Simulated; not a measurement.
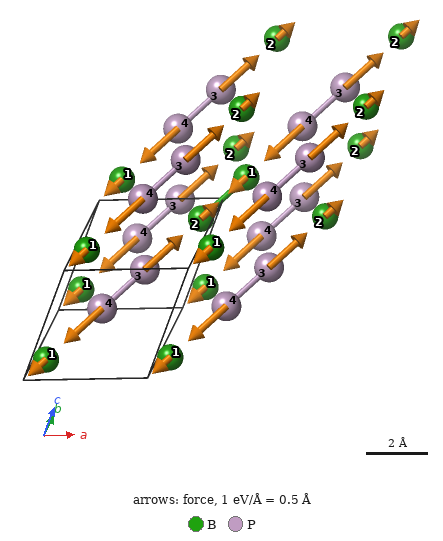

Starting geometry of solid BP (a generated structure, set up in R-3m) (coarse preliminary run) with the computed forces as orange arrows. A ball-and-stick model of the cell of the calculation, repeated 2 × 2 × 2 with one cell outlined, seen from a free direction.

All numbers below come from DFT PBE, scalar-relativistic, plane waves, PAW. (plane-wave cutoff 420 eV; k-point mesh 6 × 6 × 6; occupations gaussian; smearing width 0.1 eV; no spin polarisation; cell and atoms relaxed; force threshold 0.04 eV/Å; at most 70 steps)

**What follows when this structure is relaxed?**

It isn't relaxed: the largest force vector, on P atoms, is 3.56 eV/Å. The atoms end up moving mostly along the starting forces (cosine between the two patterns 0.98). The largest moves relative to the cell, 0.65 Å, are those of P3 and P4. P3 goes along [1 1 1]. By element the largest moves are P 0.65 Å, B 0.17 Å. Cell: a = b = c 4.147 → 3.850 Å (−7.2 %), α 70.8° → 73.2°, β 70.8° → 73.2°, γ 70.8° → 73.2°. Volume −17.3 %. Among the contacts that change: P3–P4 1.972 → 3.079 Å, B1–P4 2.589 → 1.869 Å, B1–B2 2.096 → 1.563 Å, P3–P4 (another image) 2.988 → 2.665 Å. New near contacts form: B1–P4 (2.59 → 1.87 Å), B2–P3 (2.59 → 1.87 Å). Near contacts open: P3–P4 (1.97 → 3.08 Å). The space group stays R-3m (No. 166). The energy falls by 1136 meV per atom in 8 accepted moves (9 points after the start). The largest force component goes from 3.6 to 0.0087 eV/Å. The pressure goes from −9.78 to −0.11 GPa. At 1 point the geometry stayed and the basis and grid were re-selected for the new cell (energy shift of 0.7 meV per atom at most each time).

The PBE cell relaxation behind this (4 atoms in its input) took 7.9 s of wall time on one thread of AMD EPYC 9R45 (Zen 5), with a peak memory of 0.37 GiB. Command: `dft run input.yaml --threads 1 --pin off --max-ram 2560MiB --backend cpu --events-out ev --progress --plain --runs-dir out`. The host was shared, so the time is rough. The program was a development build.
